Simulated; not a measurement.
# What a change does: single-point calculation on NiGe

System: NiGe (2 atoms in the cell).
Method of the first run: DFT PBEsol, scalar-relativistic, plane waves, PAW, spin-polarised.

The structure was built on a prototype by a generator; it need not be a known phase. Text and figures count atoms from 1; the logs count them from 0 in places.

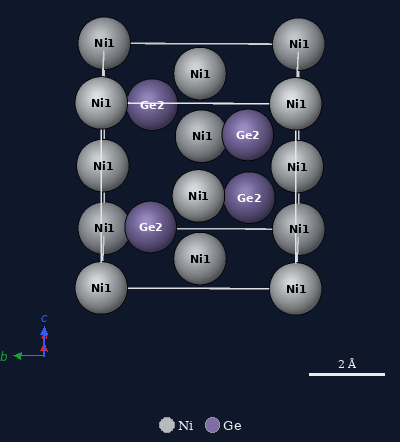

Figure 1. The structure as given in the input (spheres-only view of the cell 4 times as large as that of the calculation, set on its symmetry axes, seen at an oblique angle; atoms are numbered from 1 in the order of the input). An atom can appear more than once, as a periodic image.

## Input, the first run
```yaml
crystal:
  lattice:
    - [0.0, 2.6210653999, 2.6210653999]
    - [2.6210653999, 0.0, 2.6210653999]
    - [2.6210653999, 2.6210653999, 0.0]
  atoms:
    - { symbol: Ni, position: [0.0, 0.0, 0.0], spin: 2.5 }
    - { symbol: Ge, position: [0.25, 0.25, 0.25] }
basis:
  ecutwfc: 420
kpoints:
  mp_grid: { grid: [14, 14, 14] }
hamiltonian:
  xc: pbesol
scf:
  occupations: { method: gaussian, width: 0.1 }
  lower_state_search: "off"
output:
  forces: true
  stress: true
  eigenvalues: true
  populations: true
magnetization:
  spin_polarized: true
```

Launched with:
```bash
dft run input.yaml --threads 1 --pin off --max-ram 2560MiB --backend cpu --events-out ev --progress --plain --runs-dir out
```

Hardware: 1 thread of Intel Xeon (Granite Rapids), 16 GiB of memory available, shared host.

## Output, shortened to warnings, some set-up lines, iterations and results (the first run)
```
WARN: the starting moments were not kept: the SCF closed with an absolute magnetisation of 2.5e-7 μB, where they sum to 2.5 μB in size (1 site). That is at most 0.1 of that sum. Measured as dr2_m measures the in/out step, that magnetisation stands 2.2e-14 eV from none, at or under the dr2_threshold of 1.0e-7 eV: it is no larger than a step whose dr2_m would equal this threshold. The system may …
Basis set: ecut = 420 eV, 725 PW (Γ), exchange–correlation on 50×50×50 points (8 copies of the dense FFT grid, shifted against one another)
Symmetry: 24 space group operations
k-points: 104 of 2744 (time reversal used)
Initial density: superposition of atomic densities (chi_scale 0.1, normalization cell)
[...]
SCF iter   1: F=—  HF=-10057.665095 eV  |F-HF|=—  |Δ(HF+E_count)|=         —  Δρ=2.21e-1 (↑8.71e-2 ↓2.21e-1)  dr2=6.19e0  dr2_m=7.69e0  M=0.333 μB ∫|m|=0.489 μB  β_m=0.30  …
SCF iter   2: F=—  HF=-10057.548440 eV  |F-HF|=—  |Δ(HF+E_count)|=   1.17e-1  Δρ=1.15e-1 (↑1.15e-1 ↓7.73e-2)  dr2=4.32e-1  dr2_m=2.93e0  M=0.479 μB ∫|m|=0.671 μB  β_m=0.30  …
SCF iter   3: F=—  HF=-10057.649045 eV  |F-HF|=—  |Δ(HF+E_count)|=   1.01e-1  Δρ=9.74e-2 (↑6.93e-2 ↓9.74e-2)  dr2=6.76e-1  dr2_m=2.25e0  M=0.282 μB ∫|m|=0.480 μB  β_m=0.30  …
SCF iter   4: F=—  HF=-10057.761775 eV  |F-HF|=—  |Δ(HF+E_count)|=   1.13e-1  Δρ=9.13e-2 (↑9.13e-2 ↓1.50e-2)  dr2=1.84e0  dr2_m=8.61e-1  M=0.383 μB ∫|m|=0.567 μB  β_m=0.30  …
SCF iter   5: F=—  HF=-10057.701582 eV  |F-HF|=—  |Δ(HF+E_count)|=   6.02e-2  Δρ=5.14e-2 (↑5.14e-2 ↓4.81e-2)  dr2=1.10e-2  dr2_m=8.16e-1  M=0.220 μB ∫|m|=0.402 μB  β_m=0.30  …
[... 9 lines ...]
SCF iter  15: F=-10057.845539 eV  HF=-10057.845539 eV  |F-HF|=5.03e-9  |Δ(HF+E_count)|=   2.06e-7  Δρ=1.05e-5 (↑1.05e-5 ↓5.13e-6)  dr2=7.39e-8  dr2_m=7.28e-9  M=0.000 μB …
SCF iter  16: F=-10057.845539 eV  HF=-10057.845539 eV  |F-HF|=1.64e-9  |Δ(HF+E_count)|=   1.11e-8  Δρ=3.21e-6 (↑2.70e-6 ↓3.21e-6)  dr2=1.14e-8  dr2_m=1.38e-9  M=0.000 μB …
SCF iter  17: F=-10057.845539 eV  HF=-10057.845539 eV  |F-HF|=1.32e-9  |Δ(HF+E_count)|=   2.88e-9  Δρ=2.12e-6 (↑2.12e-6 ↓6.54e-7)  dr2=2.23e-9  dr2_m=2.37e-10  M=0.000 μB …
SCF iter  18: F=-10057.845539 eV  HF=-10057.845539 eV  |F-HF|=1.82e-12  |Δ(HF+E_count)|=  2.91e-11  Δρ=9.14e-8 (↑8.87e-8 ↓9.14e-8)  dr2=1.69e-11  dr2_m=2.27e-13  M=0.000 μB …
SCF 1 converged in 18 iterations: F = -10057.845539 eV  dr2 = 1.69e-11
SCF converged after 18 iterations
Magnetization: 0.0000 μB (16.0000 up, 16.0000 down)
Absolute magnetization: 0.0000 μB (∫|ρ↑−ρ↓|, with the PAW one-centre terms)
Spin contamination: 0.0000 ħ² per cell (⟨S²⟩ above its minimum at these occupations)
Per-site moments (μB) at R_I (Å): [(7.118271272172278e-8, 0.9363375537837001), (4.54329869736294e-8, 0.9363375537837001)]
Free energy (F): -10057.845539 eV
Harris-Foulkes:  -10057.845539 eV  (|F-HF|=1.82e-12)
Internal energy: -10057.840483 eV  (E = F + TS)
E sigma→0 (E₀):  -10057.843011 eV
Entropy (-TS):   -0.005056 eV (-2.528 meV/atom)
Fermi energy:    9.999485 eV
--- Per-component energies (eV) ---
  E_band       = -552.158487
  E_kinetic    = 396.349214
  E_local      = -6906.415520  (includes V_loc(G=0)·N_el)
  E_nonlocal   = 1059.533077
  E_hartree    = 2956.539922
  E_xc         = -158.667151
  E_vxc        = -172.966308  (∫ρ·V_xc dr)
  E_paw        = -3576.690156  (= ΣΔE_a)
  E_vpaw       = -841.739574  (= ΣTr[D̂ρ^β])
  E_aug_tail   = 0.000721  (compensation charges beyond the density's cutoff)
  E_ewald      = -3829.605816
  E_core_change = 1.115225  (= ΣΔE_core)
  E_smearing   = -0.005056  (= −TS)
  E_closure    = 0.000000  (closes the sum)
  Σ components = -10057.845539   (vs F -10057.845539, Δ=0.00e0)
--- Forces (eV/Å), atoms counted from 1 ---
  atom   1  Ni    -0.00000000     0.00000000     0.00000000
  atom   2  Ge    -0.00000000     0.00000000    -0.00000000
  max |Σ_I F_I| component: 1.52e-16 eV/Å
--- Stress (GPa, compression-positive) ---
        0.000240      -0.000000       0.000000
       -0.000000       0.000240      -0.000000
        0.000000      -0.000000       0.000240
  P = ⅓ Tr σ = 0.0002 GPa (0.002 kbar)
--- Löwdin populations: 2 sites ---
  site symbol       q [e]    m [muB]
     0     Ni     17.5876     0.0000
     1     Ge     14.2572     0.0000
  spilling = 0.004849 (of n_electrons = 32.000000)
```

For the second run the input was changed thus:
```diff
-  ecutwfc: 420
+  ecutwfc: 500
-  xc: pbesol
+  xc: r2scan
+  write_density: true
+  write_potential: true
+  elf: true
+  volumetric_format: npy
```

What does this change do to the results?

The total energies belong to different methods, so their difference says nothing on which is more stable or more accurate. The pressure goes from 0.00 to 1.21 GPa. The functional changes from PBEsol to r2SCAN. The SCF takes 26 iterations against 18. The plane waves at Γ go from 725 to 941. On the same kind of shared host the second run took about 3.2 times as long.

## Output, shortened to warnings, some set-up lines, iterations and results (the second run)
```
WARN: the starting moments were not kept: the SCF closed with an absolute magnetisation of 8.1e-6 μB, where they sum to 2.5 μB in size (1 site). That is at most 0.1 of that sum. Measured as dr2_m measures the in/out step, that magnetisation stands 1.0e-10 eV from none, at or under the dr2_threshold of 1.0e-7 eV: it is no larger than a step whose dr2_m would equal this threshold. The system may …
Basis set: ecut = 500 eV, 941 PW (Γ), exchange–correlation on 120×120×120 points (64 copies of the dense FFT grid, shifted against one another)
Symmetry: 24 space group operations
k-points: 104 of 2744 (time reversal used)
Initial density: superposition of atomic densities (chi_scale 0.1, normalization cell)
[...]
SCF iter   1: F=-10142.137780 eV  HF=-10147.110023 eV  |F-HF|=4.97e0  |Δ(HF+E_count)|=         —  Δρ=2.21e-1 (↑7.08e-2 ↓2.21e-1)  dr2=7.37e0  dr2_τ=7.65e-2  dr2_m=6.84e0  …
SCF iter   2: F=-10147.095971 eV  HF=-10146.870464 eV  |F-HF|=2.26e-1  |Δ(HF+E_count)|=   2.40e-1  Δρ=9.69e-2 (↑9.69e-2 ↓7.37e-2)  dr2=2.99e-1  dr2_τ=1.17e-2  dr2_m=2.30e0  …
SCF iter   3: F=-10147.008356 eV  HF=-10147.130981 eV  |F-HF|=1.23e-1  |Δ(HF+E_count)|=   2.61e-1  Δρ=9.25e-2 (↑6.10e-2 ↓9.25e-2)  dr2=7.16e-1  dr2_τ=1.03e-2  dr2_m=1.90e0  …
SCF iter   4: F=-10144.789714 eV  HF=-10147.445483 eV  |F-HF|=2.66e0  |Δ(HF+E_count)|=   3.15e-1  Δρ=9.35e-2 (↑9.35e-2 ↓2.56e-2)  dr2=3.65e0  dr2_τ=8.24e-3  dr2_m=4.27e-1  …
SCF iter   5: F=-10147.385177 eV  HF=-10147.276885 eV  |F-HF|=1.08e-1  |Δ(HF+E_count)|=   1.69e-1  Δρ=5.22e-2 (↑5.22e-2 ↓3.99e-2)  dr2=5.22e-2  dr2_τ=6.26e-3  dr2_m=6.97e-1  …
[... 17 lines ...]
SCF iter  23: F=-10147.492099 eV  HF=-10147.492099 eV  |F-HF|=5.98e-9  |Δ(HF+E_count)|=   4.76e-9  Δρ=1.24e-6 (↑1.24e-6 ↓7.21e-7)  dr2=1.17e-10  dr2_τ=8.37e-13  …
SCF iter  24: F=-10147.492099 eV  HF=-10147.492099 eV  |F-HF|=4.63e-9  |Δ(HF+E_count)|=   1.92e-9  Δρ=1.31e-6 (↑1.31e-6 ↓4.58e-7)  dr2=2.04e-10  dr2_τ=7.24e-13  …
SCF iter  25: F=-10147.492099 eV  HF=-10147.492099 eV  |F-HF|=1.52e-9  |Δ(HF+E_count)|=   4.22e-9  Δρ=7.44e-7 (↑7.44e-7 ↓3.43e-7)  dr2=5.56e-11  dr2_τ=6.09e-13  …
SCF iter  26: F=-10147.492099 eV  HF=-10147.492099 eV  |F-HF|=4.66e-10  |Δ(HF+E_count)|=   1.50e-9  Δρ=3.55e-7 (↑3.55e-7 ↓3.22e-7)  dr2=4.21e-11  dr2_τ=2.89e-13  …
SCF 1 converged in 26 iterations: F = -10147.492099 eV  dr2 = 4.21e-11
this state was not tested for a lower state beside it, because the mixer in use, unlike msr1, does not test its closes by its own steps (another_mixer; see scf.mixing.algorithm and scf.lower_state_search)
SCF converged after 26 iterations
Magnetization: 0.0000 μB (16.0000 up, 16.0000 down)
Absolute magnetization: 0.0000 μB (∫|ρ↑−ρ↓|, with the PAW one-centre terms)
Spin contamination: 0.0000 ħ² per cell (⟨S²⟩ above its minimum at these occupations)
Per-site moments (μB) at R_I (Å): [(5.710675423832844e-6, 0.9363375537837001), (8.568175736269886e-7, 0.9363375537837001)]
Free energy (F): -10147.492099 eV
Harris-Foulkes:  -10147.492099 eV  (|F-HF|=4.66e-10)
Internal energy: -10147.487071 eV  (E = F + TS)
E sigma→0 (E₀):  -10147.489585 eV
Entropy (-TS):   -0.005028 eV (-2.514 meV/atom)
Fermi energy:    10.021312 eV
--- Per-component energies (eV) ---
  E_band       = -582.555063
  E_kinetic    = 395.519248
  E_local      = -6915.538464  (includes V_loc(G=0)·N_el)
  E_nonlocal   = 1063.032903
  E_hartree    = 2968.512811
  E_xc         = -147.053110
  E_vxc        = -184.041320  (∫ρ·V_xc dr)
  E_paw        = -3680.969062  (= ΣΔE_a)
  E_vpaw       = -891.293875  (= ΣTr[D̂ρ^β])
  E_aug_tail   = 0.000253  (compensation charges beyond the density's cutoff)
  E_vtau       = 12.740930  (kinetic-family band-sum trace: ∫τ·v_τ [+ j·A + Jᵃ·Aᵃ] dr)
  E_ewald      = -3829.605816
  E_core_change = -1.385834  (= ΣΔE_core)
  E_smearing   = -0.005028  (= −TS)
  E_closure    = -0.000000  (closes the sum)
  Σ components = -10147.492099   (vs F -10147.492099, Δ=0.00e0)
--- Forces (eV/Å), atoms counted from 1 ---
  atom   1  Ni    -0.00000000     0.00000000    -0.00000000
  atom   2  Ge    -0.00000000     0.00000000    -0.00000000
  max |Σ_I F_I| component: 1.69e-16 eV/Å
--- Stress (GPa, compression-positive) ---
        1.212875      -0.000000       0.000000
        0.000000       1.212875      -0.000000
        0.000000      -0.000000       1.212875
  P = ⅓ Tr σ = 1.2129 GPa (12.129 kbar)
--- Löwdin populations: 2 sites ---
  site symbol       q [e]    m [muB]
     0     Ni     17.5776     0.0000
     1     Ge     14.2741     0.0000
  spilling = 0.004634 (of n_electrons = 32.000000)
```

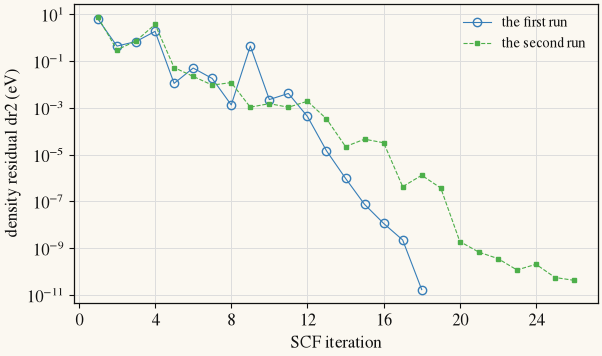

Figure 2. Convergence of the two runs: density residual dr2 against the SCF iteration. The first run takes 18 iterations in all, and the second run takes 26.

## The two runs side by side

| quantity | the first run | the second run |
| --- | --- | --- |
| outcome | converged | converged |
| free energy per atom (eV) | −5028.9228 | −5073.7460 |
| energy per atom, smearing taken to zero (eV) | −5028.9215 | −5073.7448 |
| gap on the mesh (eV) | 0.00 | 0.00 |
| net moment of the cell (μB) | 0.00 | 0.00 |
| absolute moment of the cell (μB) | 0.00 | 0.00 |
| pressure (GPa) | 0.00 | 1.21 |
| largest force (eV/Å) | 0.000 | 0.000 |
| SCF iterations | 18 | 26 |
| irreducible k-points | 104 | 104 |
| plane waves at Γ | 725 | 941 |
| wall time (shared host) | 18 s | 58 s |

For the first run: Warnings: starting moments were lost or changed. For the second run: The electronic state found may not be the lowest one. Warnings: starting moments were lost or changed; no lower state was ruled out.
